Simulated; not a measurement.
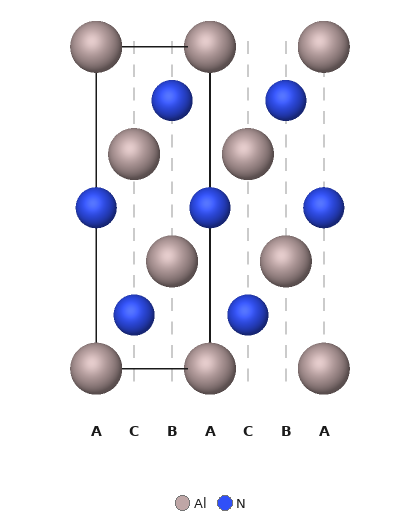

Projection along an edge of the hexagonal mesh, stacking direction [111] upwards. The dashed lines mark the three columns A (0, 0), B (1/3, 2/3) and C (2/3, 1/3). The box is the hexagonal cell of the face-centred cubic lattice. The sequence starts with the first layer at or above the cell's origin.

AlN. Coordinates: the input geometry of an electronic-structure calculation (not necessarily at equilibrium); the starting structure was generated, so it need not be a known form of this composition.

### List the layers of one repeat.

Al(A) – N(C) – Al(B) – N(A) – Al(C) – N(B) (six layers in 6.99 Å).

### How are the N layers alone stacked?

N layers alone: CAB, the cubic close-packed type.

### Which positions between or in the N layers do the other atoms fill?

Al: three octahedral sites (per hexagonal cell).

The run behind this (2 atoms in its input) took 3.1 s on 2 threads of Arm Neoverse V1, with a peak memory of 0.25 GiB. The host was shared, so the time is rough. The program was a development build.
